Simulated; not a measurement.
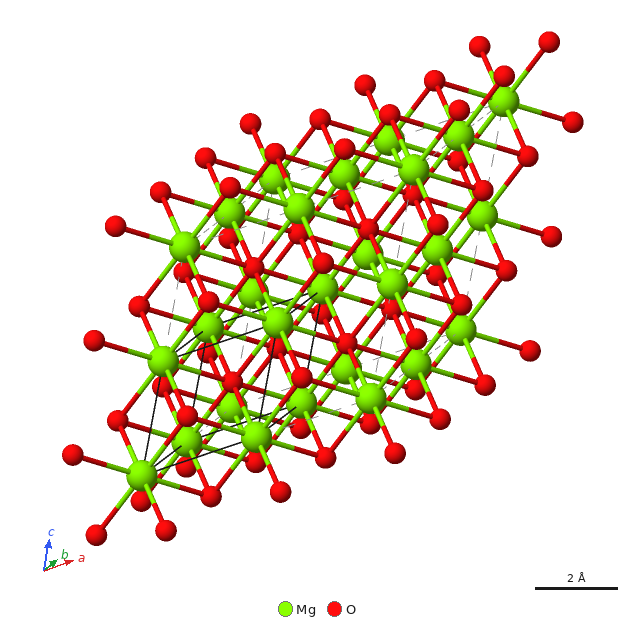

The crystal in a ball-and-stick representation, seen slightly off an axis. The picture spans 2×2×2 cells, one simulation cell being drawn with solid lines. Some neighbours outside the box are added.

The input file of the run:
```yaml
crystal:
  lattice:
    - [-0.0525541854, 2.1021674167, 2.1021674167]
    - [2.1021674167, -0.0525541854, 2.1021674167]
    - [2.0496132312, 2.0496132312, 0.0]
  atoms:
    - { symbol: Mg, position: [0.0, 0.0, 0.0] }
    - { symbol: O, position: [0.5, 0.5, 0.5] }
kpoints:
  mp_grid: { grid: [10, 10, 10] }
  band_path:
    path:
      - [0.0, 0.0, 0.0]
      - [0.5, 0.0, 0.5]
      - [0.625, 0.25, 0.625]
      - [0.375, 0.375, 0.75]
      - [0.5, 0.5, 0.5]
      - [0.5, 0.25, 0.75]
    npoints: 1
hamiltonian:
  xc: r2scan
scf:
  occupations: { method: fixed }
  n_extra_bands: 4
output:
  forces: true
  stress: true
  eigenvalues: true
```
Run as:
```sh
dft run input.yaml --threads 2 --pin off --max-ram 2211MiB --backend cpu --events-out ev --progress --plain --runs-dir out
```

Setup: unnamed code, DFT, r2SCAN, plane waves, PAW; an energy cutoff of 500 eV, a 10×10×10 grid in reciprocal space, no spin polarisation.

Is the electronic structure metallic or gapped?

Answer. An insulator at this level, with a gap of 5.46 eV, direct.

Under what pressure is the structure?

Answer. The computed pressure is 0.1 GPa, close to zero. The stress isn't hydrostatic: its largest component is 7.9 GPa in size.

Provenance: a structure type filled with these elements by a generator (whether the compound takes this form wasn't checked). The cell was then strained or its atoms displaced on purpose. The program was used for an electronic-structure calculation on it.

The r2SCAN single point behind this (2 atoms in its input) took 5.9 s on 2 threads of Arm Neoverse N1, with a peak memory of 0.36 GiB. The host was shared, and the program was a development build.
